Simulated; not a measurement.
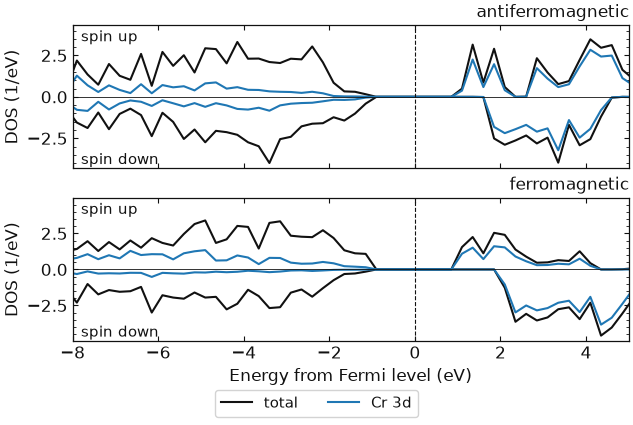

Spin-resolved densities of states of CrClO, space group P1 (No. 1), 6 atoms in the cell, in two magnetic states on the same cell (spin down negative; each from its own Fermi level). DFT with PBE, PAW plane waves, U = 7.17 eV, J = 0.79 eV on Cr d, spin-polarised, 5×6×3 k mesh, 420 eV cutoff.

### How does the magnetic order change the electronic structure?

Antiferromagnetic: net moment 0.0 μB, local moments 5.9 μB in all, gap 2.30 eV; ferromagnetic: net moment 6.0 μB, local moments 6.2 μB in all, gap 2.17 eV.

### Which of these states is lowest in energy?

The two lowest lie within 5 meV an atom, the antiferromagnetic one lower, which is too close to call at this level.

The structure was built from a prototype or by substitution, so it need not be a known phase. The atoms aren't at rest in this cell (largest force 10.9 eV/Å), so the relaxed material can differ.

Time and hardware: two timed runs behind this (inputs of 6 atoms) needed 51 s of wall time each, on one thread (processor not recorded). The program was a development build.
